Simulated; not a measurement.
CeSb (space group F-43m, No. 216): the input geometry of an electronic-structure calculation (not necessarily at equilibrium); the starting structure was generated, so it need not be a known form of this composition.

```
CELL_PARAMETERS angstrom
7.07506 0.00000 0.00000
0.00000 7.07506 0.00000
0.00000 0.00000 7.07506
ATOMIC_POSITIONS crystal
Ce 0.00000 0.00000 0.00000
Sb 0.25000 0.25000 0.75000
Ce 0.00000 0.50000 0.50000
Sb 0.25000 0.75000 0.25000
Ce 0.50000 0.00000 0.50000
Sb 0.75000 0.25000 0.25000
Ce 0.50000 0.50000 0.00000
Sb 0.75000 0.75000 0.75000
```

Bonds are taken as Ce–Sb below 3.4 Å. Atoms with one bond or none are removed and atoms with two bonds are replaced by edges, until no such atom is left.

What net does this leave?

The result is a uninodal 4-connected, three-periodic net: Ce and Sb are 4-connected nodes. It is the dia net, known from diamond, zinc blende and cristobalite. It is a single net, without interpenetration.

```json
{"node": "Ce and Sb", "links": "4", "point symbol": "6^6", "coordination sequence": "4 12 24 42 64 92 124 162"}
```

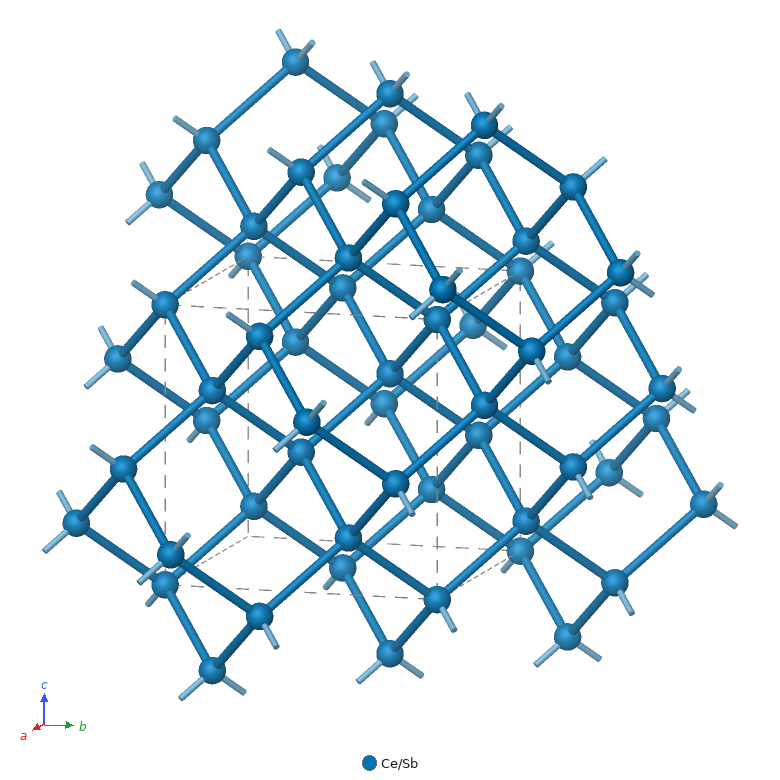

Nodes are coloured by topological kind. Short stubs are edges that leave the cut-out.

The run behind this (2 atoms in its input, 3 SCF iterations) took 31 s on 4 threads (processor not recorded). The program was a development build.
